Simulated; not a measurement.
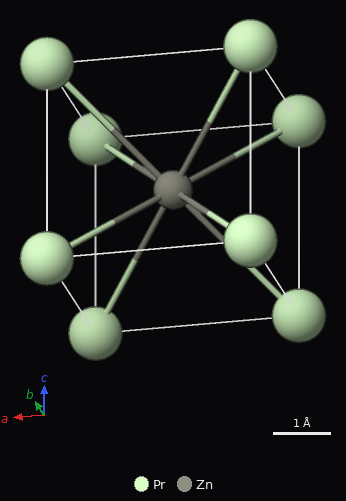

Lattice vibrations of a crystal of PrZn (a generated structure), space group Pm-3m (No. 221), at the zone centre. The picture is a ball-and-stick view of the cell of the calculation, seen from a free direction.

The calculation used DFT PBE, scalar-relativistic, plane waves, PAW; 4f electrons in the core of a trivalent norm-conserving potential.

The input:
```yaml
crystal:
  lattice:
    - [3.7099381786, 0.0, 0.0]
    - [0.0, 3.7099381786, 0.0]
    - [0.0, 0.0, 3.7099381786]
  atoms:
    - { symbol: Pr, position: [0.0, 0.0, 0.0] }
    - { symbol: Zn, position: [0.5, 0.5, 0.5] }
basis:
  ecutwfc: 660
kpoints:
  mp_grid: { grid: [16, 16, 16] }
hamiltonian:
  xc: pbe
  pseudopotentials:
    kind: paw
    paw: { Pr: "pseudopotentials/pbe/nc/lanthanide_3plus/Pr.nc.paw" }
scf:
  occupations: { method: fermi_dirac, width: 0.15 }
output:
  eigenvalues: true
phonons:
  method: dfpt
  eigenvectors: true
```

Launched with:
```bash
dft run input.yaml --threads 1 --pin off --max-ram 2560MiB --backend cpu --events-out ev --progress --plain --runs-dir out
```

The frequencies depend somewhat on the k-mesh and the smearing.

Q: Give the spectrum at this point.

A: The calculation's cell holds 2 atoms, so there are 3 optical modes, in 1 level. The optical modes span T₁u. No level is unstable.

```tsv
level	symmetry	frequency (cm⁻¹)	activity
1	T₁u	117	infrared-active
```

In this calculation the crystal has no gap, so free carriers would screen its infrared response.

The modes drawn as arrows (one member of each degenerate set):

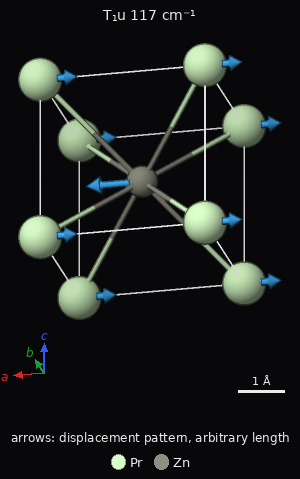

Run time: the PBE phonon run behind this took 2.2 min on one thread of Arm Neoverse V2, with a peak memory of 1.7 GiB. The host was shared, so the time is rough. The program was a development build.
